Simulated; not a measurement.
Consider Cu.

Input

```
crystal:
  lattice:
    - [0.0, 2.7225040729, 2.7225040729]
    - [2.7225040729, 0.0, 2.7225040729]
    - [2.7225040729, 2.7225040729, 0.0]
  atoms:
    - { symbol: Cu, position: [0.125, 0.125, 0.125] }
    - { symbol: Cu, position: [0.875, 0.875, 0.875] }
hamiltonian:
  xc: rpbe
  pseudopotentials:
    kind: paw
    paw:
      Cu: "pseudopotentials/Cu.paw"
basis:
  ecutwfc: 420
  fft_grid_basis: typed
kpoints:
  mp_grid: { grid: [11, 11, 11], shift: [0, 0, 0] }
magnetization:
  spin_polarized: false
scf:
  occupations: { method: fermi_dirac, width: 0.1 }
  lower_state_search: "off"
output:
  stress: true
  write_density: true
  write_potential: true
  elf: true
  volumetric_format: npy
```

Run with:

```sh
dft run input.yaml --threads 2 --pin off --max-ram 5120MiB --backend cpu --events-out ev --progress --plain --runs-dir out
```

Below, planes, directions and counts refer to the conventional cell (a = 5.45 Å, b = 5.45 Å, c = 5.45 Å, α = 90.00°, β = 90.00°, γ = 90.00°).

Space group Fd-3m; set up as Cu, diamond; a generated structure, not necessarily the stable one; a base cell at its own volume; computed without spin polarisation.

The calculation used DFT, RPBE, plane waves (420 eV) with PAW, scalar-relativistic.

What can the converged valence pseudo-density and electron localisation function tell about the bonding?

Cu–Cu (2.36 Å): ρ at the midpoint is about 0.37 e/Å³; the ELF is about 0.20 at the midpoint; no localised pair shows between them.

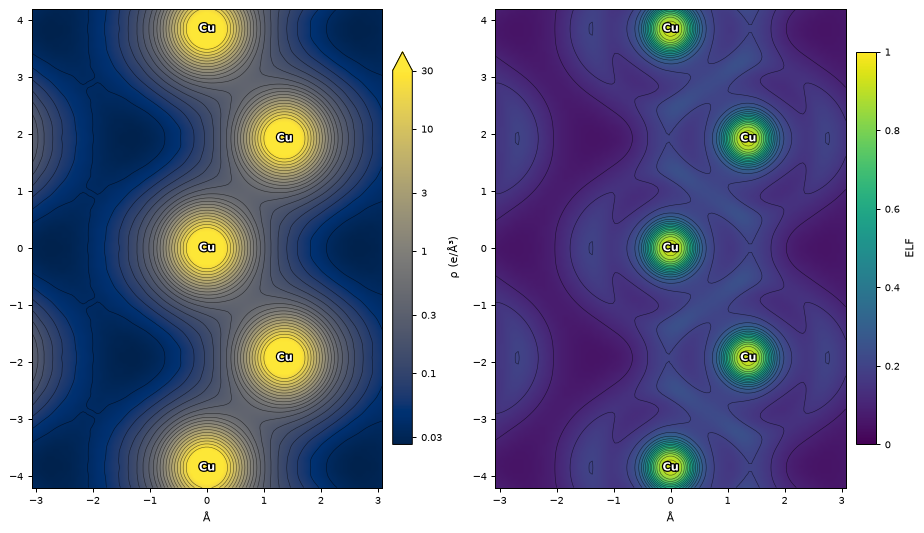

Computed valence pseudo-density and electron localisation function on the (110) plane of the conventional cell, in this order. 

The density is the valence pseudo-density of a PAW calculation; it isn't the true density close to the nuclei.

Time and hardware: the RPBE equation of state behind this (2 atoms in its input) took 1.6 s (wall time) on 2 threads of Intel Xeon Platinum 8375C (Ice Lake). The host was shared with other jobs. The program was a development build.
